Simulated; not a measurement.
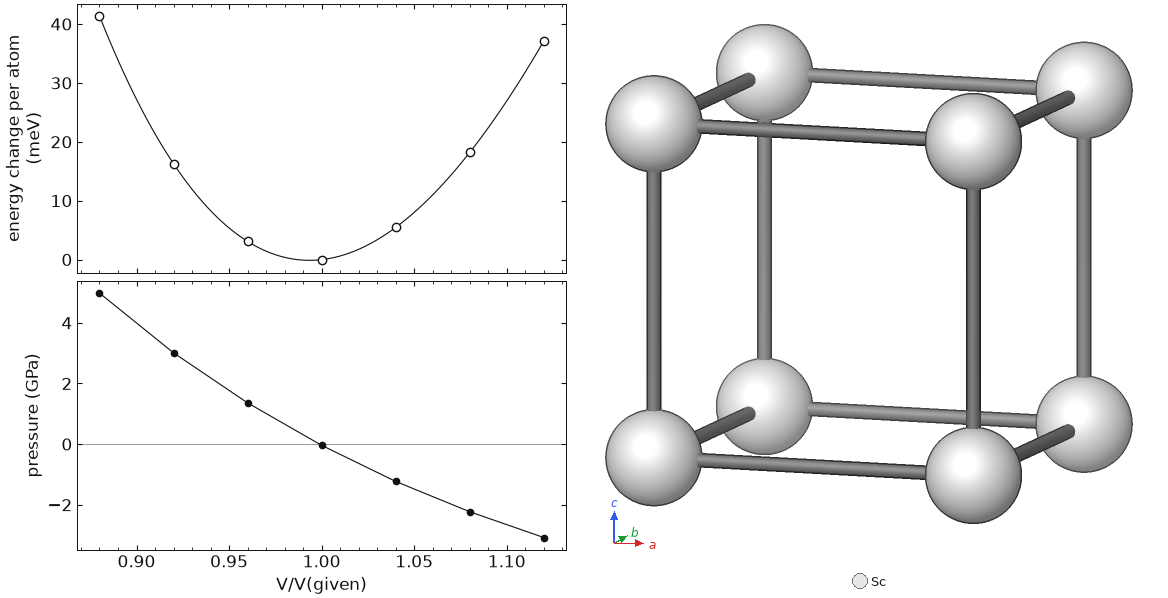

The plot gives the computed energy change per atom and pressure against V/V(given) for Sc, space group Pm-3m (No. 221). The conventional cell is drawn beside the plot.

Cell as given: a = 2.999 Å, b = 2.999 Å, c = 2.999 Å, α = 90.00°, β = 90.00°, γ = 90.00°; 1 atom.

Method: plane-wave DFT, scalar-relativistic PAW made under PBE with cores redone for the functional, no dispersion; the given relaxed cell is scaled uniformly, energy at zero smearing counts from the unscaled cell, pressure at the given Fermi-Dirac smearing is positive in compression. Level: BLYP, no spin polarisation.

wave cutoff 420 eV; smearing width 0.1 eV; k mesh 12×12×12.

V(given) is 26.97 Å³/atom; the printed pressures vanish at a volume slightly off the minimum of the energy fit, as a finite basis (Pulay stress) and smearing make them.

Question: How stiff is the solid, and where is its volume at rest?

Answer: A third-order Birch–Murnaghan fit gives V0 = 26.79 Å³/atom, B0 = 32.4 GPa and B′ = 3.1.

Question: What does the pressure do across the range?

Answer: It falls from 4.98 GPa at V/V(given) 0.88 to −3.08 GPa at 1.12, and changes sign near 1.00.

The computed values:

```
V/V(given)  energy change per atom (meV)  pressure (GPa)
      0.88                         41.38            4.98
      0.92                         16.25            3.01
      0.96                          3.09            1.36
      1.00                          0.00           -0.04
      1.04                          5.45           -1.23
      1.08                         18.18           -2.23
      1.12                         37.11           -3.08
```

Run times: 7 timed runs behind this (BLYP equation of state) took 0.6 to 0.82 s of wall time each (median 0.74 s), on 2 threads (processor not recorded). The program was a development build.
